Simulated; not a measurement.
Structure (in its standard cell), the end point of a relaxation with DFT, LDA (PW92), plane waves (420 eV) with PAW, scalar-relativistic; the starting structure was generated, so it need not be a known form of this composition:

```cif
data_structure
_symmetry_space_group_name_H-M 'P6_3/mmc'
_symmetry_Int_Tables_number 194
_cell_length_a 2.9686
_cell_length_b 2.9686
_cell_length_c 9.4616
_cell_angle_alpha 90.000
_cell_angle_beta 90.000
_cell_angle_gamma 120.000
_cell_volume 72.21
loop_
_atom_site_label
_atom_site_type_symbol
_atom_site_symmetry_multiplicity
_atom_site_Wyckoff_symbol
_atom_site_fract_x
_atom_site_fract_y
_atom_site_fract_z
_atom_site_occupancy
Ge1 Ge 2 a 0.00000 0.00000 0.00000 1
Ge2 Ge 2 c 0.33333 0.66667 0.25000 1
```

Predict the [201] zone-axis pattern (200 kV, kinematic, B = 1 Å²).

Answer. The spots form a centred rectangular net whose two shortest vectors correspond to d = 2.57 Å and 2.26 Å, 63.9° apart. They are 0 1 0 and 1 0 -2. The pattern has symmetry 2mm. Reflections such as 1 -2 -2, 1 1 -2 are allowed by the space group alone, but for these atoms absent or too weak to see.

Strongest reflections with d > 0.80 Å, one of each family (|F|² from tabulated Gaussian fits of the electron scattering factors, times a small damping for the curvature of the Ewald sphere):

```json
{"hkl": "1 0 -2", "d (Å)": "2.259", "I (strongest = 100)": "100"}
{"hkl": "2 -1 -4", "d (Å)": "1.257", "I (strongest = 100)": "44"}
{"hkl": "0 1 0", "d (Å)": "2.571", "I (strongest = 100)": "14"}
{"hkl": "0 3 0", "d (Å)": "0.857", "I (strongest = 100)": "12"}
{"hkl": "1 2 -2", "d (Å)": "0.952", "I (strongest = 100)": "10"}
{"hkl": "3 -1 -6", "d (Å)": "0.827", "I (strongest = 100)": "6"}
```

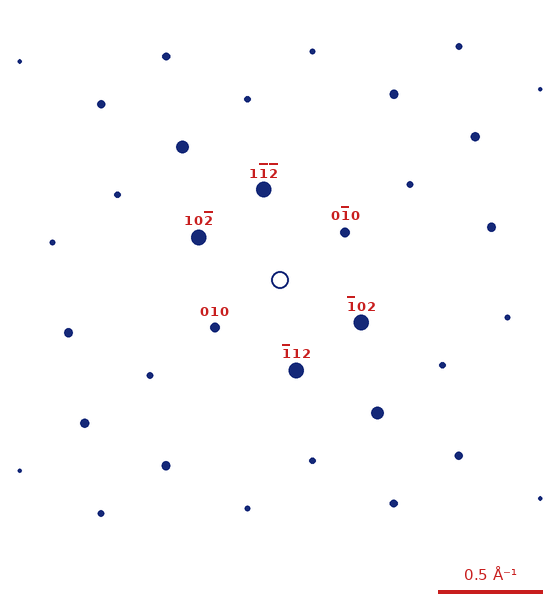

Calculated pattern, seen from the source side with [201] pointing towards the source.

Run time: the run behind this (4 atoms in its input) took 29 s of wall time on 2 threads of Arm Neoverse V1. The host was shared, so the time is rough. The program was a development build.
